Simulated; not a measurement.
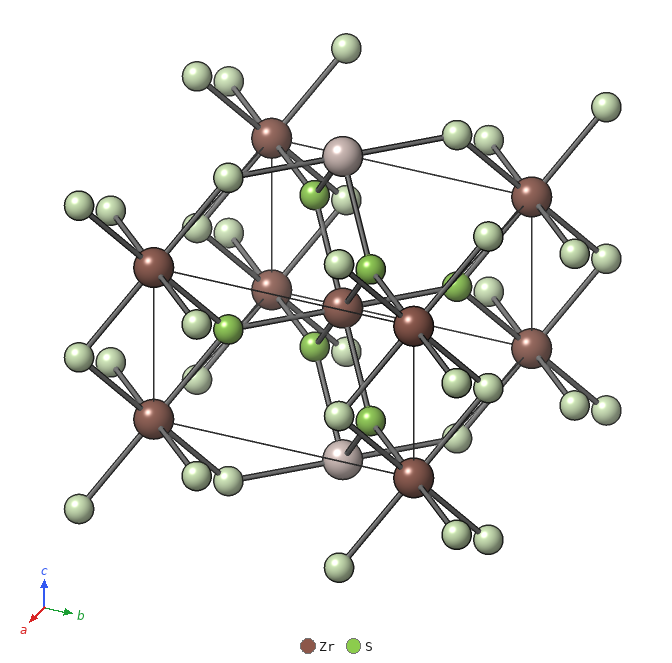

The image is a ball-and-stick drawing of a crystal, viewed from a general direction. The edges of the simulation cell are marked. Bonded neighbours in the next cells are drawn too, in fainter colours.

Input deck:
```yaml
crystal:
  lattice:
    - [6.1124340005, 0.0, 0.0]
    - [0.0, 6.1124340005, 0.0]
    - [0.0, 0.0, 3.7421733212]
  atoms:
    - { symbol: Zr, position: [0.0, 0.0, 0.0] }
    - { symbol: Zr, position: [0.5, 0.5, 0.5] }
    - { symbol: S, position: [0.3024680367, 0.3024680367, 0.0] }
    - { symbol: S, position: [0.1975319633, 0.8024680367, 0.5] }
    - { symbol: S, position: [0.8024680367, 0.1975319633, 0.5] }
    - { symbol: S, position: [0.6975319633, 0.6975319633, 0.0] }
kpoints:
  mp_grid: { grid: [4, 4, 8] }
  band_path:
    path:
      - [[0.0, 0.0, 0.0], [1.335828423248e-51, 0.5, 0.0], [0.5, 0.5, 0.0], [0.0, 0.0, 0.0], [0.0, 0.0, 0.5], [1.335828423248e-51, 0.5, 0.5], [0.5, 0.5, 0.5], [0.0, 0.0, 0.5]]
      - [[1.335828423248e-51, 0.5, 0.0], [1.335828423248e-51, 0.5, 0.5]]
      - [[0.5, 0.5, 0.0], [0.5, 0.5, 0.5]]
    npoints: 10
hamiltonian:
  xc: pbe
scf:
  occupations: { method: fermi_dirac, width: 0.02 }
  n_extra_bands: 5
output:
  forces: true
  stress: true
  eigenvalues: true
  write_density: true
  write_potential: true
  elf: true
  volumetric_format: npy
```
Run as:
```sh
dft run input.yaml --threads 2 --pin off --max-ram 20275MiB --backend cpu --events-out ev --progress --plain --runs-dir out
```

Run with DFT, PBE, plane waves, PAW and these settings: E_cut = 420 eV, a 4×4×8 mesh of k-points, Fermi-Dirac smearing of 0.02 eV, no spin polarisation.

**Predict the gap.**

A semiconductor at this level, with a gap of 0.47 eV, indirect; the smallest direct gap is 0.48 eV.

**Would the cell expand or shrink if it could?**

The computed pressure is 0.5 GPa (compressed: it would expand).

The model was built from a structure type filled with these elements by a generator (whether the compound takes this form wasn't checked). Earlier steps of the study may have refined or changed the cell and positions. It was run through an electronic-structure code as a DFT input.

The PBE band structure behind this (6 atoms in its input) took 6 s (wall time) on 2 threads of AMD EPYC 7R13 (Zen 3), with a peak memory of 0.71 GiB. The host was shared with other jobs. The program was a development build.
